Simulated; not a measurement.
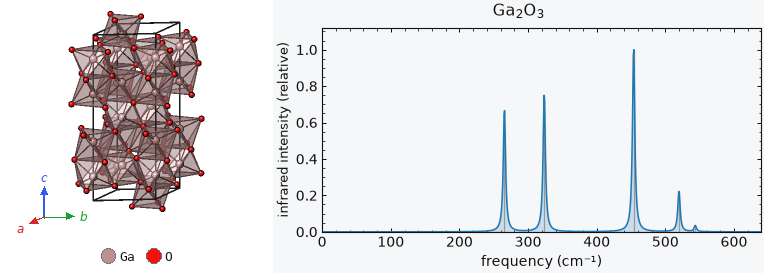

Figure. Infrared spectrum of the zone-centre phonons for Ga₂O₃, space group R-3c (No. 167) (cell built by us, not taken from a database). Lines are broadened by Lorentzians of 4 cm⁻¹ full width; the spectrum is scaled to its strongest line. These are zero-field (TO) frequencies; inactive modes don't show. The conventional cell is drawn beside the plot.

The strongest infrared line is at 453.8 cm⁻¹, followed by 323.5 (75 % of it), 265.5 (66 % of it) and 519.8 (22 % of it).

Method: perturbation theory at the zone centre of a relaxed insulator, optical modes (intensities summed over a level), dielectric tensors and Born charges, a negative frequency is imaginary, spin-unpolarised plane waves. Level: PBEsol.

- periodic directions: 3
- potentials: PAW
- wave cutoff: 420 eV
- k mesh: 6×6×6

The given structure:
```yaml
crystal:
  lattice:
    - [2.50021, 1.44350, 4.48303]
    - [-2.50021, 1.44350, 4.48303]
    - [0.00000, -2.88699, 4.48303]
  atoms:
    - { symbol: Ga, position: [0.85570, 0.85570, 0.85570] }
    - { symbol: Ga, position: [0.35570, 0.35570, 0.35570] }
    - { symbol: Ga, position: [0.14430, 0.14430, 0.14430] }
    - { symbol: Ga, position: [0.64430, 0.64430, 0.64430] }
    - { symbol: O, position: [0.44721, 0.05279, 0.75000] }
    - { symbol: O, position: [0.05279, 0.75000, 0.44721] }
    - { symbol: O, position: [0.55279, 0.94721, 0.25000] }
    - { symbol: O, position: [0.25000, 0.55279, 0.94721] }
    - { symbol: O, position: [0.94721, 0.25000, 0.55279] }
    - { symbol: O, position: [0.75000, 0.44721, 0.05279] }
```

Input file:
```
crystal:
  lattice:
    - [2.5002087579, 1.4434961994, 4.4830300498]
    - [-2.5002087579, 1.4434961994, 4.4830300498]
    - [0.0, -2.8869923988, 4.4830300498]
  atoms:
    - { symbol: Ga, position: [0.8557024655, 0.8557024655, 0.8557024655] }
    - { symbol: Ga, position: [0.3557024655, 0.3557024655, 0.3557024655] }
    - { symbol: Ga, position: [0.1442975345, 0.1442975345, 0.1442975345] }
    - { symbol: Ga, position: [0.6442975345, 0.6442975345, 0.6442975345] }
    - { symbol: O, position: [0.4472148969, 0.0527851031, 0.75] }
    - { symbol: O, position: [0.0527851031, 0.75, 0.4472148969] }
    - { symbol: O, position: [0.5527851031, 0.9472148969, 0.25] }
    - { symbol: O, position: [0.25, 0.5527851031, 0.9472148969] }
    - { symbol: O, position: [0.9472148969, 0.25, 0.5527851031] }
    - { symbol: O, position: [0.75, 0.4472148969, 0.0527851031] }
kpoints:
  mp_grid: { grid: [6, 6, 6] }
hamiltonian:
  xc: pbesol
scf:
  occupations: { method: fixed }
phonons:
  method: dfpt
  dielectric: true
  qpoints: [[0, 0, 0]]
  rigid_motions: translations
```

Command:
```bash
dft run input.yaml --threads 4 --pin off --max-ram 7372MiB --backend cpu --events-out ev --progress --plain --runs-dir out
```

The PBEsol phonon run behind this took 1.8 min on 4 threads of Intel Xeon 6975P-C (Granite Rapids), with a peak memory of 2.6 GiB. The host was shared, so the time is rough. The program was a development build.
